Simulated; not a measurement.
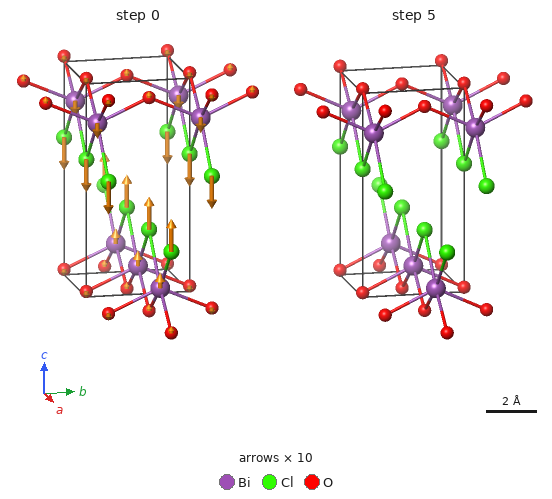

The structure of solid BiClO (built on the AlClO-59 type type) before (left) and after (right) a relaxation, at one scale. The orange arrows give the displacements (the part carried along by the change of the cell is left out), magnified 10 times.

The picture is a ball-and-stick view of the cell of the calculation, repeated 2 × 1 × 1 with one cell outlined, seen slightly off an axis.

Method: DFT, r2SCAN+rVV10, plane waves, PAW. (plane-wave cutoff 500 eV; k-point mesh 6 × 6 × 4; occupations fermi dirac; smearing width 0.03 eV; no spin polarisation; cell and atoms relaxed; force threshold 0.01 eV/Å; at most 120 steps)

> Summarise the run.

Over 4 accepted moves (5 points after the start) the energy falls by 25.4 meV per cell of the calculation. The largest force component goes from 0.14 to 0.0012 eV/Å. The pressure goes from −0.11 to −0.01 GPa. The SCF was repeated once at an unchanged geometry on a basis and grid sized afresh for the cell, which shifted the energy by 1.6 meV per cell of the calculation at most. The largest moves relative to the cell, 0.14 Å, are those of Cl atoms. Largest moves by element: Cl 0.14 Å, Bi 0.06 Å, O 0.03 Å. The drawn cell changes as follows: a 3.919 → 3.975 Å (+1.4 %), b 4.249 → 4.170 Å (−1.8 %), c 8.773 → 8.395 Å (−4.3 %); the volume changes by −4.7 %. Near-neighbour distances that change, for instance: Bi–O 2.324 → 2.309 Å, Bi–Cl 2.765 → 2.776 Å, Bi–O 2.404 → 2.414 Å. Among the angles between lasting bonds that change: Bi–O–Bi 132.2° → 129.1°, O–Bi–O 132.2° → 129.1°. The space group stays Pmmn (No. 59). Cost: 2.1 min on 2 threads of Arm Neoverse V1 (shared host), peak memory 0.98 GiB.
